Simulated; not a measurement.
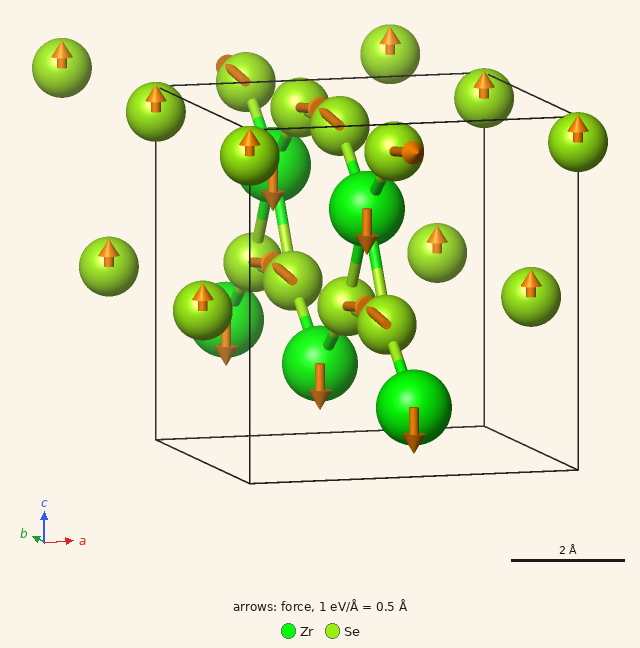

Starting geometry of crystalline ZrSe3 (a generated structure, set up in Amm2) (coarse preliminary run) with the computed forces as orange arrows. Style: ball-and-stick. Shown: the conventional cell (2 times the calculation's cell), repeated 1 × 2 × 1 with one cell outlined, slightly off an axis. Lengths and directions refer to the drawn axes.

The calculation used DFT PBE, scalar-relativistic, plane waves, PAW. Set-up: plane-wave cutoff 420 eV; k-point mesh 4 × 4 × 4; occupations gaussian; smearing width 0.1 eV; no spin polarisation; cell and atoms relaxed; force threshold 0.04 eV/Å; at most 70 steps.

**Is this structure relaxed? If not, where do the atoms go?**

It isn't relaxed: the largest force vector, on Se atoms, is 3.06 eV/Å. The final displacements have little in common with the starting forces (cosine between the two patterns 0.14). The atom that moves furthest relative to the cell is a Se atom (1.75 Å along +c). By element the largest moves are Se 1.75 Å, Zr 1.01 Å. The volume changes by +17.4 %, with a 6.087 → 5.158 Å (−15.3 %), b 5.843 → 5.549 Å (−5.0 %), c 6.344 → 9.260 Å (+46.0 %). Near-neighbour distances that change, for instance: Se–Se 3.206 → 4.631 Å, Se–Zr 3.487 → 2.594 Å, Se–Se 3.389 → 2.657 Å, Se–Zr 2.111 → 2.803 Å. New near contacts form: Se–Zr (3.49 → 2.59 Å). Among the angles between lasting bonds that change: Se–Zr–Se 106.8° → 56.6°, Zr–Se–Se 143.4° → 118.3°, Se–Zr–Se 93.9° → 117.9°. The space group stays Amm2 (No. 38). The energy falls by 2015 meV per atom in 18 accepted moves (22 points after the start). Largest force component: 3 eV/Å at the start, 0.036 eV/Å at the end. The pressure goes from 32.49 to 0.01 GPa. The line search rejected the trial steps at points 15, 18 of the run, counted from 0. The SCF was repeated twice at an unchanged geometry on a basis and grid sized afresh for the cell, which shifted the energy by 24.0 meV per atom at most.

Run time: the PBE cell relaxation behind this (4 atoms in its input) took 4.1 min (wall time) on one thread of AMD EPYC 7R43 (Zen 3), with a peak memory of 0.46 GiB. The command was `dft run input.yaml --threads 1 --pin off --max-ram 2560MiB --backend cpu --events-out ev --progress --plain --runs-dir out`. The host was shared with other jobs. The program was a development build.
